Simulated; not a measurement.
Single-point calculation, with input and output: TmAs

System: TmAs (Fm-3m, 4 atoms in the cell).
Method: DFT PBE, scalar-relativistic, plane waves, PAW; 4f electrons in the core of a trivalent norm-conserving potential, no spin polarisation.

The structure was made by a generator, so it may or may not be a known phase. Figures and captions count atoms from 1; the log counts them from 0 in places.

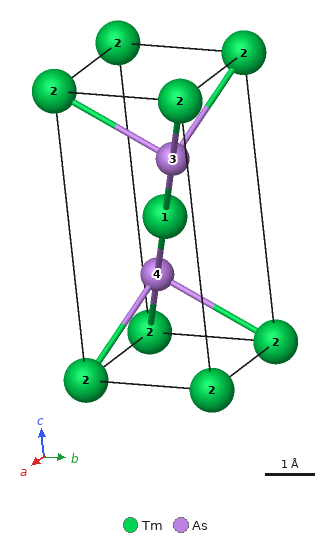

Figure 1. The structure as given in the input (ball-and-stick view of the cell of the calculation, seen slightly off an axis; atoms are numbered from 1 in the order of the input). An atom can appear more than once, as a periodic image.

**Input**
```yaml
crystal:
  lattice:
    - [0.0, 2.8679512281, 2.8679512281]
    - [2.8679512281, 2.8679512281, 0.0]
    - [-2.8679512281, 5.7359024562, -2.8679512281]
  atoms:
    - { symbol: Tm, position: [0.5, 0.5, 0.5] }
    - { symbol: Tm, position: [0.0, 1.0, 1.0] }
    - { symbol: As, position: [0.75, 0.75, 0.75] }
    - { symbol: As, position: [0.25, 0.25, 0.25] }
basis:
  ecutwfc: 690
kpoints:
  mp_grid: { grid: [6, 6, 6] }
hamiltonian:
  xc: pbe
  pseudopotentials:
    kind: paw
    paw: { Tm: "pseudopotentials/pbe/nc/lanthanide_3plus/Tm.nc.paw" }
scf:
  occupations: { method: gaussian, width: 0.2 }
  lower_state_search: "off"
output:
  forces: true
  stress: true
  eigenvalues: true
```

Command:
```bash
dft run input.yaml --threads 1 --pin off --max-ram 2560MiB --backend cpu --events-out ev --progress --plain --runs-dir out
```

**What the program printed**
```
Tm: read from a norm-conserving record beside PAW files; such a site has no one-centre terms, and under a hybrid no exact exchange with its core (scaled_semilocal), whatever hamiltonian.pseudopotentials.frozen_core_exchange says
Engine: dft, x86_64-unknown-linux-gnu
Pseudopotentials: kind: paw
Pseudopotential: Tm, nc, valence charge 11, recommended cutoff 680.284656 eV (normal), [file]
Pseudopotential: As, paw, valence charge 15, recommended cutoff 420 eV (normal), As.paw
Functional definition: PBE
  parameter kappa = 0.804
  parameter beta = 0.06672455060314922
  exchange = pbe_x(kappa = kappa, mu = beta*pi^2/3)
  correlation = pbe_c(beta = beta)
Crystal: 4 atoms, lattice volume = 94.357 Å³
Basis set: ecut = 690 eV, 3863 PW (Γ), exchange–correlation on 72×72×128 points (8 copies of the dense FFT grid, shifted against one another)
Bands: 32, of which v1, the nominal top of the filled ones, is band 26 counted from 1 (25 counted from 0)
Symmetry: 24 space group operations
Space group: Fm-3m (ITA 225), of the structure as read, at distance tolerance 4.6e-5 Å
k-points: 32 of 216
Non-local potential: Tm, projectors of the file, l = 0: 2, l = 1: 2, l = 2: 2, l = 3: 1
Non-local potential: As, projectors of the file, l = 0: 2, l = 1: 2, l = 2: 3, l = 3: 1
PAW form: soft (Blöchl's): semilocal exchange-correlation on the pseudo side does not see the compensation charge
PAW one-centre angular grid: As, 590 points (default); XC on 64 Gauss nodes
Initial density: superposition of atomic densities (chi_scale 0.1, normalization cell, long waves kept (reshape's long-wave potential 0.00 eV rms))
Initial wavefunctions: pseudopotential atomic-orbital guess
Functional: x = pbe(κ = 0.804, μ = 0.2195149727645171), c = pbe(β = 0.06672455060314922)
SCF iter   1: F=—  HF=-12214.225026 eV  |F-HF|=—  |Δ(HF+E_count)|=         —  Δρ=3.28e-2  dr2=7.55e-1  ethr=3.10e-3  ⟨swp⟩=5.4  Hψ=3697  notcnv=0
preconditioner: auto → Resta (q_TF=auto, 2.470 Å⁻¹)  ε∞=5.5  [insulator: Δε(μ)=0.204 eV  Ē_g=7.174 eV  σ=0.200 eV  W_gap=0.53  n_scr=28 (ndim 8)  ℏωp=15.3 eV  f_vac=0.000  D(μ)=0.58/eV (n_scr^D=2)  ε∞_Penn≈5.5]
SCF iter   2: F=—  HF=-12214.099118 eV  |F-HF|=—  |Δ(HF+E_count)|=   1.26e-1  Δρ=1.86e-2  dr2=2.23e-1  ethr=1.45e-3  ⟨swp⟩=2.2  Hψ=1546  notcnv=0  defer=36
preconditioner: auto → Kerker (q_TF=auto, 2.470 Å⁻¹)  [metal: Δε(μ)=0.165 eV  Ē_g=7.316 eV  σ=0.200 eV  W_gap=0.42  n_scr=28 (ndim 8)  ℏωp=15.3 eV  f_vac=0.000  D(μ)=0.48/eV (n_scr^D=2)]
SCF iter   3: F=—  HF=-12214.087940 eV  |F-HF|=—  |Δ(HF+E_count)|=   1.12e-2  Δρ=5.16e-3  dr2=1.93e-2  ethr=4.28e-4  ⟨swp⟩=2.0  Hψ=1889  notcnv=0  defer=39
SCF iter   4: F=—  HF=-12214.081916 eV  |F-HF|=—  |Δ(HF+E_count)|=   6.02e-3  Δρ=1.92e-3  dr2=5.99e-3  ethr=3.71e-5  ⟨swp⟩=2.0  Hψ=1741  notcnv=0  defer=39
SCF iter   5: F=—  HF=-12214.081865 eV  |F-HF|=—  |Δ(HF+E_count)|=   5.08e-5  Δρ=5.26e-4  dr2=3.48e-4  ethr=1.15e-5  ⟨swp⟩=2.0  Hψ=1231  notcnv=0  defer=39
SCF iter   6: F=—  HF=-12214.081923 eV  |F-HF|=—  |Δ(HF+E_count)|=   5.78e-5  Δρ=8.62e-5  dr2=9.91e-6  ethr=6.70e-7  ⟨swp⟩=2.0  Hψ=1745  notcnv=0  defer=39
SCF iter   7: F=—  HF=-12214.081880 eV  |F-HF|=—  |Δ(HF+E_count)|=   4.31e-5  Δρ=2.24e-5  dr2=5.77e-7  ethr=1.91e-8  ⟨swp⟩=2.0  Hψ=1789  notcnv=0  defer=44
SCF iter   8: F=-12214.081880 eV  HF=-12214.081880 eV  |F-HF|=2.09e-10  |Δ(HF+E_count)|=   1.35e-7  Δρ=2.15e-6  dr2=3.57e-9  ethr=1.92e-10  ⟨swp⟩=9.3  Hψ=4627  notcnv=0
SCF 1 converged in 8 iterations: F = -12214.081880 eV  dr2 = 3.57e-9
  greatest PAW one-centre occupation: 0.999 electrons in one spin orbital (limit 2), on the As atom at site 3 (counted from 0), in its partial waves of l = 2
SCF converged after 8 iterations
Free energy (F): -12214.081880 eV
Harris-Foulkes:  -12214.081880 eV  (|F-HF|=2.09e-10)
Internal energy: -12214.073063 eV  (E = F + TS)
E sigma→0 (E₀):  -12214.077472 eV
Entropy (-TS):   -0.008816 eV (-2.204 meV/atom)
Fermi energy:    10.926428 eV
--- Per-component energies (eV) ---
  E_band       = -697.755463
  E_kinetic    = 832.483754
  E_local      = -4603.304465  (includes V_loc(G=0)·N_el)
  E_nonlocal   = -1377.053606
  E_hartree    = 2285.596196
  E_xc         = -795.536940
  E_vxc        = -584.179200  (∫ρ·V_xc dr)
  E_paw        = -3671.004491  (= ΣΔE_a)
  E_vpaw       = 463.106310  (= ΣTr[D̂ρ^β])
  E_aug_tail   = -0.000006  (compensation charges beyond the density's cutoff)
  E_ewald      = -4885.253505
  E_smearing   = -0.008816  (= −TS)
  E_closure    = -0.000000  (closes the sum)
  Σ components = -12214.081880   (vs F -12214.081880, Δ=0.00e0)
--- Forces (eV/Å), atoms counted from 1 ---
  atom   1  Tm    -0.00000000     0.00000000    -0.00000000
  atom   2  Tm    -0.00000000    -0.00000000    -0.00000000
  atom   3  As     0.00000000     0.00000000     0.00000000
  atom   4  As     0.00000000     0.00000000     0.00000000
  max |Σ_I F_I| component: 2.95e-29 eV/Å
--- Stress (GPa, compression-positive) ---
        0.024962       0.018879      -0.018879
        0.018879       0.024962       0.018879
       -0.018879       0.018879       0.024962
  P = ⅓ Tr σ = 0.0250 GPa (0.250 kbar)
--- Band table (eV; the first three rows and the last of 32) ---
  k-point 0: bands = ["-41.4289", "-41.4241", "-23.4671", "-23.4671", "-23.4657", "-23.4657", "-23.4503", "-23.4503", "-23.4500", "-23.4497", "-23.4494", "-23.4494", "-14.3473", "-14.1943", "-14.1943", "-14.1870", "-14.1847", "-14.1847", "-0.3280", "1.3177", "6.2041", "8.9380", "8.9380", "11.5440", "11.5440", "11.5466", "12.5233", "12.5240", "12.5240", "13.3725", "13.3725", "14.3983"]
  k-point 1: bands = ["-41.4286", "-41.4244", "-23.4670", "-23.4670", "-23.4657", "-23.4657", "-23.4502", "-23.4502", "-23.4500", "-23.4497", "-23.4494", "-23.4494", "-14.3368", "-14.1982", "-14.1936", "-14.1936", "-14.1855", "-14.1855", "-0.2434", "1.1632", "6.4770", "9.0319", "9.0319", "10.7233", "11.0887", "11.0887", "12.6974", "12.6974", "12.7807", "13.9016", "13.9016", "14.1271"]
  k-point 2: bands = ["-41.4277", "-41.4253", "-23.4667", "-23.4667", "-23.4660", "-23.4660", "-23.4501", "-23.4501", "-23.4499", "-23.4498", "-23.4496", "-23.4496", "-14.3080", "-14.2281", "-14.1919", "-14.1919", "-14.1872", "-14.1872", "-0.0003", "0.7927", "7.2061", "9.3114", "9.3114", "9.4526", "10.3818", "10.3818", "12.9476", "13.0376", "13.0376", "13.5314", "14.1729", "14.1729"]
  k-point 31: bands = ["-41.4230", "-41.4230", "-23.4664", "-23.4664", "-23.4654", "-23.4654", "-23.4498", "-23.4498", "-23.4494", "-23.4494", "-23.4487", "-23.4487", "-14.2976", "-14.2976", "-14.2660", "-14.2660", "-14.2172", "-14.2172", "1.1687", "1.1687", "7.3987", "7.3987", "8.4243", "8.4243", "9.1576", "9.1576", "13.3632", "13.3632", "14.5892", "14.5892", "15.3343", "15.3343"]
```

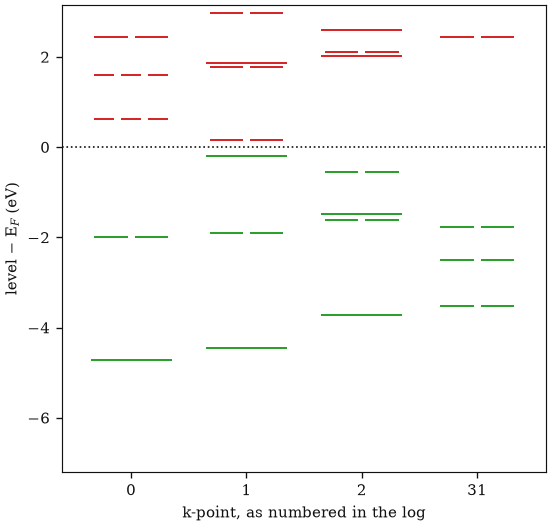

Figure 2. Kohn–Sham levels near the Fermi level (dotted) at the few k-points that the log prints; levels within 0.02 eV of each other stand side by side. The system is metallic on the full mesh.

**Key numbers**

| quantity | value |
| --- | --- |
| outcome | converged |
| space group (tolerance 0.01 Å) | Fm-3m (225) |
| electrons treated | 52 |
| free energy | −12214.0819 eV |
| Fermi energy | 10.926 eV |
| gap on the k-point mesh | none (metallic) |
| pressure | 0.02 GPa |
| largest force (length of the vector) | under 0.001 eV/Å |
| hardware | 1 thread of Intel Xeon @ 2.50GHz (Skylake/Cascade Lake), 189 GiB of memory available, shared host |
| wall time | 19 s |
| peak memory | 0.47 GiB |

